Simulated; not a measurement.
Geometry relaxation of SiC (part 2 of 2)

SiC (P6/mmm, 4 atoms in the cell); DFT PBE, scalar-relativistic, plane waves, PAW, no spin polarisation; cutoff 420 eV, 12×12×12 k-mesh, Gaussian smearing of 0.1 eV. The structure was made by a generator, so it may or may not be a known phase.

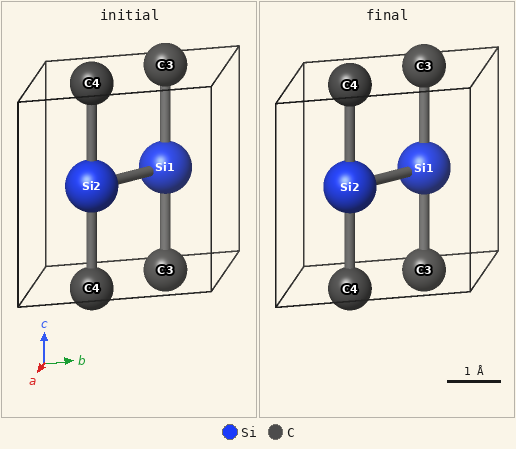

*Before (left) and after (right) the relaxation, at one scale (ball-and-stick view of the cell of the calculation, seen at an oblique angle).*

The atoms keep their places relative to the cell (all moves are under 0.005 Å). The volume changes by +0.5 %, with a = b 3.990 → 4.011 Å (+0.5 %), c 3.993 → 3.969 Å (−0.6 %). Among the contacts that change: Si1–Si2 2.304 → 2.316 Å, Si1–C3 1.997 → 1.985 Å. The space group stays P6/mmm (No. 191). The energy falls by 0.7 meV per atom in 4 geometry steps. All forces vanish by symmetry, so only the cell relaxes. The pressure goes from −0.04 to 0.01 GPa. A last SCF at the same geometry on a re-selected plane-wave basis shifts the energy by −0.1 meV per atom. (Atoms are counted from 1 in the order of the input.)

```
basis re-selected at this cell: Δ(F+E_penalty+E_count) = -3.079e-4 eV, ΔP = +0.008 GPa vs the last step (what re-selecting the basis moved, of the pressure what is left beyond the Pulay correction that the steps carried, after the strain that the cell walked since its last selection, with what the two solves' SCF thresholds leave and, on support functions, any second-order correction that the steps lacked; it is no measure of the basis error at this ecutwfc). This SCF's stress stands 1.56e-2 GPa from its target on what of the cell is left free (relax.cell.stress_tol is 5.00e-2 GPa) and its largest allowed force component is 1.18e-15 eV/Å (relax.f_tol is 1.00e-2 eV/Å): within both
SCF converged after 6 iterations
Free energy (F): -1765.822875 eV
Harris-Foulkes:  -1765.822875 eV  (|F-HF|=6.82e-13)
Internal energy: -1765.808441 eV  (E = F + TS)
E sigma→0 (E₀):  -1765.815658 eV
Entropy (-TS):   -0.014434 eV (-3.609 meV/atom)
Fermi energy:    6.653416 eV
--- Per-component energies (eV) ---
  E_band       = 12.654690
  E_kinetic    = 244.257133
  E_local      = -268.911592  (includes V_loc(G=0)·N_el)
  E_nonlocal   = 107.658520
  E_hartree    = 76.258077
  E_xc         = -203.406834
  E_vxc        = -208.412287  (∫ρ·V_xc dr)
  E_paw        = -1221.004094  (= ΣΔE_a)
  E_vpaw       = -14.453257  (= ΣTr[D̂ρ^β])
  E_aug_tail   = 0.000018  (compensation charges beyond the density's cutoff)
  E_ewald      = -500.659669
  E_smearing   = -0.014434  (= −TS)
  E_closure    = 0.000000  (closes the sum)
  Σ components = -1765.822875   (vs F -1765.822875, Δ=0.00e0)
--- Forces (eV/Å), atoms counted from 1 ---
  atom   1  Si     0.00000000     0.00000000    -0.00000000
  atom   2  Si    -0.00000000    -0.00000000     0.00000000
  atom   3  C      0.00000000     0.00000000    -0.00000000
  atom   4  C      0.00000000    -0.00000000     0.00000000
  max |Σ_I F_I| component: 2.04e-16 eV/Å
--- Stress (GPa, compression-positive) ---
        0.015607       0.000000      -0.000000
        0.000000       0.015607      -0.000000
       -0.000000      -0.000000      -0.007538
  P = ⅓ Tr σ = 0.0079 GPa (0.079 kbar)
--- Band table (eV; the first three rows and the last of 133) ---
  k-point 0: bands = ["-7.7994", "-1.1613", "0.1867", "0.4734", "2.5287", "2.5287", "4.4620", "6.9288", "6.9288", "8.3528", "8.3528", "11.7928"]
  k-point 1: bands = ["-7.7433", "-1.1300", "-0.8933", "1.6264", "2.5825", "2.5825", "4.3370", "6.9800", "6.9800", "8.1227", "8.1227", "12.0059"]
  k-point 2: bands = ["-7.5759", "-2.0179", "-1.0403", "2.7430", "2.7430", "2.9634", "4.0102", "7.1321", "7.1321", "7.5448", "7.5448", "11.6434"]
  k-point 132: bands = ["-4.1508", "-4.1508", "-2.4226", "-2.4226", "2.3343", "2.4288", "7.3608", "7.3608", "7.6052", "7.6052", "11.0415", "12.3102"]
--- Relaxed structure (5 steps of the walk, 5 accepted, 1 SCFs on fresh bases) ---
  F+E_penalty+E_count = -1765.82287495 eV   max|allowed force component| = 1.184e-15 eV/Å   (the final SCF, on the basis selected at the relaxed cell)
  cell:  # Å, volume = 55.3052 Å³
    - [4.011143912572583, 4.7402709784510464e-32, 9.157341662916794e-33]
    - [-2.0055719562862917, 3.4737525265231652, -4.662319126868029e-20]
    - [9.433961014270354e-33, -5.3877433171875574e-20, 3.969162830806201]
  atoms:
    - { symbol: Si, position: [0.33333333333333326, 0.6666666666666665, 0.5] }
    - { symbol: Si, position: [0.6666666666666666, 0.33333333333333326, 0.5] }
    - { symbol: C, position: [0.33333333333333326, 0.6666666666666665, 7.426867348043278e-33] }
    - { symbol: C, position: [0.6666666666666666, 0.33333333333333326, -7.427619664427805e-33] }
```

## Trajectory as extended XYZ (Å, eV, eV/Å), 6 frames, from step=1 to step=6
```
4
Lattice="3.9901 0.0000 0.0000 -1.9950 3.4555 0.0000 0.0000 0.0000 3.9932" Properties=species:S:1:pos:R:3:forces:R:3 step=1 energy=-1765.81989 pressure_GPa=-0.04
Si    0.0000    2.3037    1.9966    0.0000   0.0000   0.0000
Si    1.9950    1.1518    1.9966    0.0000   0.0000   0.0000
C     0.0000    2.3037    0.0000    0.0000   0.0000   0.0000
C     1.9950    1.1518    0.0000    0.0000   0.0000   0.0000
4
Lattice="3.9971 0.0000 0.0000 -1.9985 3.4616 0.0000 0.0000 0.0000 3.9871" Properties=species:S:1:pos:R:3:forces:R:3 step=2 energy=-1765.82118 pressure_GPa=-0.12
Si    0.0000    2.3077    1.9935    0.0000   0.0000   0.0000
Si    1.9985    1.1539    1.9935    0.0000   0.0000   0.0000
C     0.0000    2.3077    0.0000    0.0000   0.0000   0.0000
C     1.9985    1.1539    0.0000    0.0000   0.0000   0.0000
4
Lattice="4.0093 0.0000 0.0000 -2.0046 3.4721 0.0000 0.0000 0.0000 3.9615" Properties=species:S:1:pos:R:3:forces:R:3 step=3 energy=-1765.82245 pressure_GPa=0.43
Si    0.0000    2.3148    1.9808    0.0000   0.0000   0.0000
Si    2.0046    1.1574    1.9808    0.0000   0.0000   0.0000
C     0.0000    2.3148    0.0000    0.0000   0.0000   0.0000
C     2.0046    1.1574    0.0000    0.0000   0.0000   0.0000
4
Lattice="4.0138 0.0000 0.0000 -2.0069 3.4761 0.0000 0.0000 0.0000 3.9701" Properties=species:S:1:pos:R:3:forces:R:3 step=4 energy=-1765.82242 pressure_GPa=-0.17
Si    0.0000    2.3174    1.9851    0.0000   0.0000   0.0000
Si    2.0069    1.1587    1.9851    0.0000   0.0000   0.0000
C     0.0000    2.3174    0.0000    0.0000   0.0000   0.0000
C     2.0069    1.1587    0.0000    0.0000   0.0000   0.0000
4
Lattice="4.0111 0.0000 0.0000 -2.0056 3.4738 0.0000 0.0000 0.0000 3.9692" Properties=species:S:1:pos:R:3:forces:R:3 step=5 energy=-1765.82257 pressure_GPa=0.00
Si    0.0000    2.3158    1.9846    0.0000   0.0000   0.0000
Si    2.0056    1.1579    1.9846    0.0000   0.0000   0.0000
C     0.0000    2.3158    0.0000    0.0000   0.0000   0.0000
C     2.0056    1.1579    0.0000    0.0000   0.0000   0.0000
4
Lattice="4.0111 0.0000 0.0000 -2.0056 3.4738 0.0000 0.0000 0.0000 3.9692" Properties=species:S:1:pos:R:3:forces:R:3 step=6 energy=-1765.82288 pressure_GPa=0.01
Si    0.0000    2.3158    1.9846    0.0000   0.0000   0.0000
Si    2.0056    1.1579    1.9846    0.0000   0.0000   0.0000
C     0.0000    2.3158    0.0000    0.0000   0.0000   0.0000
C     2.0056    1.1579    0.0000    0.0000   0.0000   0.0000
```

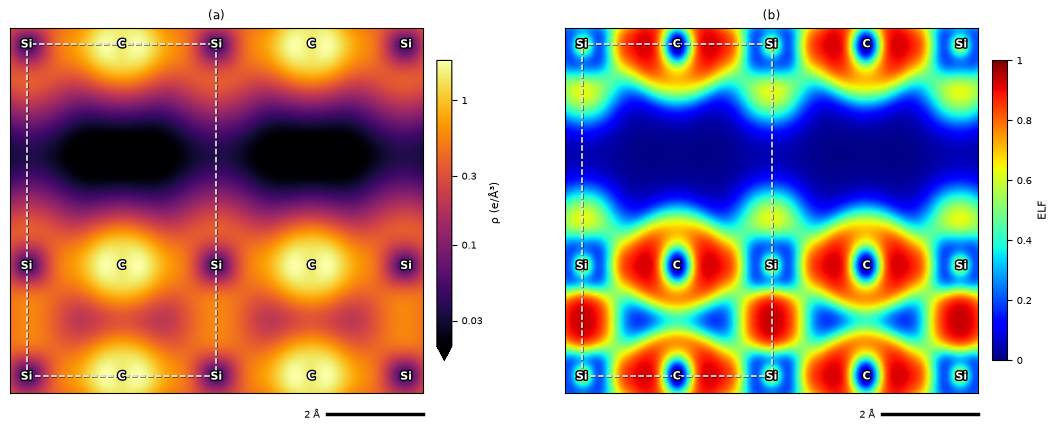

*(a) valence charge density (pseudo); (b) electron localisation function on the (110) plane of the conventional cell.*

Atoms in the plane: Si and C. Away from the nuclei the density in this plane falls to 0.01 e/Å³ at its lowest. The fields are those of the smooth PAW valence density.

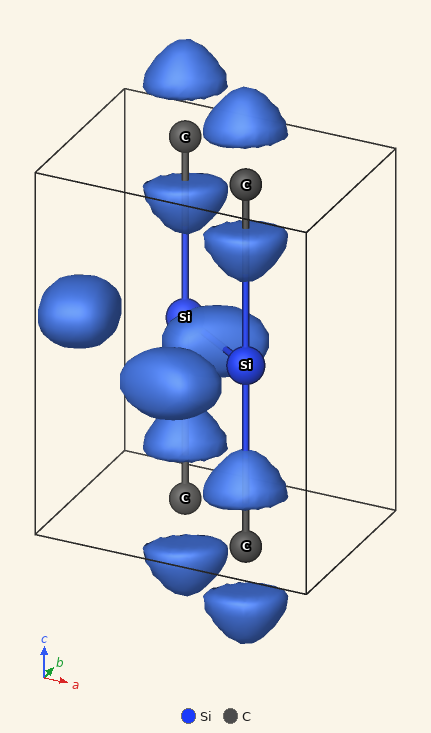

*Isosurface of the ELF at 0.85 (blue), seen slightly off an axis. Only the valence region is drawn (cores and ρ < 0.01 e/Å³ removed). Sticks mark near contacts. The outline is the cell set on symmetry axes.*

Values along some short contacts: Si–C (1.98 Å): the ELF peaks at about 0.90 between the atoms, which marks localised, shared-pair bonding. Si–Si (2.32 Å): the ELF peaks at about 0.95 between the atoms, which marks a covalent bond.

The run was set up as follows.

## The input
```yaml
crystal:
  lattice:
    - [3.9900754252, 0.0, 0.0]
    - [-1.9950377126, 3.4555066813, 0.0]
    - [0.0, 0.0, 3.9931593104]
  atoms:
    - { symbol: Si, position: [0.3333333333, 0.6666666667, 0.5] }
    - { symbol: Si, position: [0.6666666667, 0.3333333333, 0.5] }
    - { symbol: C, position: [0.3333333333, 0.6666666667, 0.0] }
    - { symbol: C, position: [0.6666666667, 0.3333333333, 0.0] }
basis:
  ecutwfc: 420
kpoints:
  mp_grid: { grid: [12, 12, 12] }
hamiltonian:
  xc: pbe
scf:
  occupations: { method: gaussian, width: 0.1 }
output:
  forces: true
  stress: true
  eigenvalues: true
  write_density: true
  write_potential: true
  elf: true
  volumetric_format: npy
relax:
  adjacent_minimum: "off"
  f_tol: 0.01
  max_steps: 80
  cell: { stress_tol: 0.05 }
```

Launched with:
```bash
dft run input.yaml --threads 1 --pin off --max-ram 2560MiB --backend cpu --events-out ev --progress --plain --runs-dir out
```

## Key numbers

- outcome: converged
- space group (tolerance 0.01 Å): P6/mmm (191)
- electrons treated: 16
- free energy: −1765.8229 eV
- Fermi energy: 6.653 eV
- gap on the k-point mesh: none (metallic)
- pressure: 0.01 GPa
- final volume: 55.31 Å³
- largest force (length of the vector) at the end: under 0.001 eV/Å
- final cell: a = 4.011 Å, b = 4.011 Å, c = 3.969 Å, α = 90.00°, β = 90.00°, γ = 120.00°
- hardware: 1 thread of Intel Xeon (Sapphire Rapids), 16 GiB of memory available, shared host
- wall time: 48 s
- peak memory: 0.42 GiB
